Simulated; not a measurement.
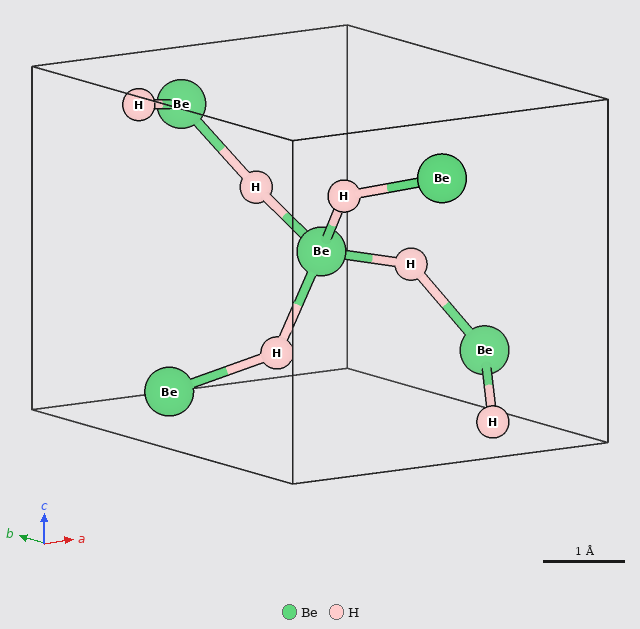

Phonons of a crystal of BeH₂ (a generated structure), at the zone centre. The picture is a ball-and-stick view of the cell of the calculation, seen from a free direction.

Computed with an electronic-structure code, DFT PBE, scalar-relativistic, plane waves, PAW. Settings: plane-wave cutoff 420 eV; k-point mesh 6 × 6 × 6; occupations fixed; no spin polarisation.

Frequencies are those without the non-analytic (LO–TO) term.

**Give the spectrum at this point.**

The calculation's cell holds 9 atoms, so there are 24 optical modes, in 16 levels. The optical modes span 8E + 4A₁ + 4A₂. No level is unstable.

```json
{"level": "1", "symmetry": "E", "frequency (cm⁻¹)": "236", "activity": "infrared- and Raman-active"}
{"level": "2", "symmetry": "A₁", "frequency (cm⁻¹)": "331", "activity": "Raman-active"}
{"level": "3", "symmetry": "E", "frequency (cm⁻¹)": "432", "activity": "infrared- and Raman-active"}
{"level": "4", "symmetry": "A₂", "frequency (cm⁻¹)": "477", "activity": "infrared-active"}
{"level": "5", "symmetry": "E", "frequency (cm⁻¹)": "482", "activity": "infrared- and Raman-active"}
{"level": "6", "symmetry": "A₁", "frequency (cm⁻¹)": "609", "activity": "Raman-active"}
{"level": "7", "symmetry": "A₂", "frequency (cm⁻¹)": "639", "activity": "infrared-active"}
{"level": "8", "symmetry": "E", "frequency (cm⁻¹)": "701", "activity": "infrared- and Raman-active"}
{"level": "9", "symmetry": "A₁", "frequency (cm⁻¹)": "1039", "activity": "Raman-active"}
{"level": "10", "symmetry": "E", "frequency (cm⁻¹)": "1053", "activity": "infrared- and Raman-active"}
{"level": "11", "symmetry": "A₂", "frequency (cm⁻¹)": "1127", "activity": "infrared-active"}
{"level": "12", "symmetry": "E", "frequency (cm⁻¹)": "1225", "activity": "infrared- and Raman-active"}
{"level": "13", "symmetry": "A₂", "frequency (cm⁻¹)": "1976", "activity": "infrared-active"}
{"level": "14", "symmetry": "E", "frequency (cm⁻¹)": "1982", "activity": "infrared- and Raman-active"}
{"level": "15", "symmetry": "A₁", "frequency (cm⁻¹)": "2056", "activity": "Raman-active"}
{"level": "16", "symmetry": "E", "frequency (cm⁻¹)": "2061", "activity": "infrared- and Raman-active"}
```

The modes drawn as arrows (one member of each degenerate set), 6 of the levels:

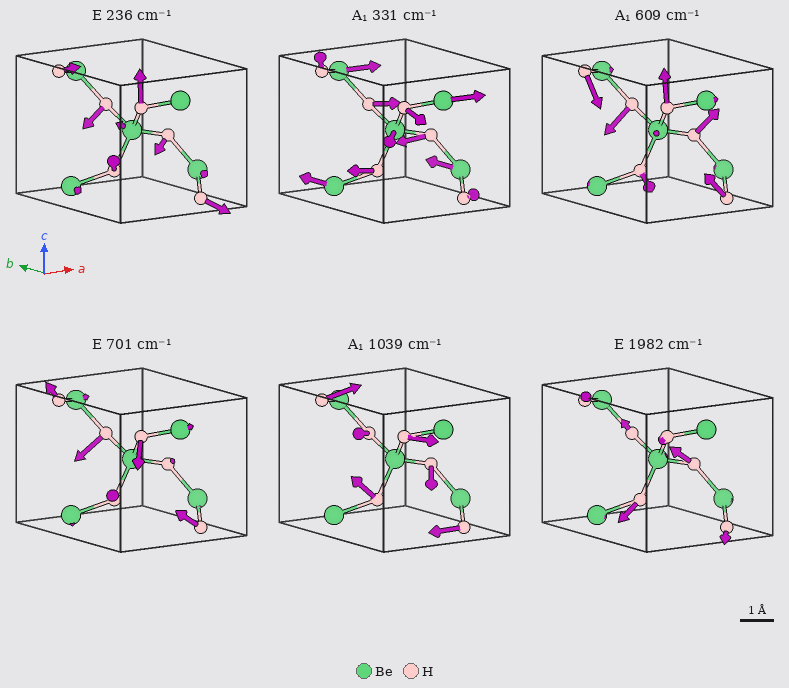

Run time: the PBE phonon run behind this needed 3.8 min on one thread of Intel Xeon Platinum 8488C (Sapphire Rapids), with a peak memory of 0.77 GiB. Command: `dft run input.yaml --threads 1 --pin off --max-ram 2560MiB --backend cpu --events-out ev --progress --plain --runs-dir out`. The host was shared, so the time is rough. The program was a development build.
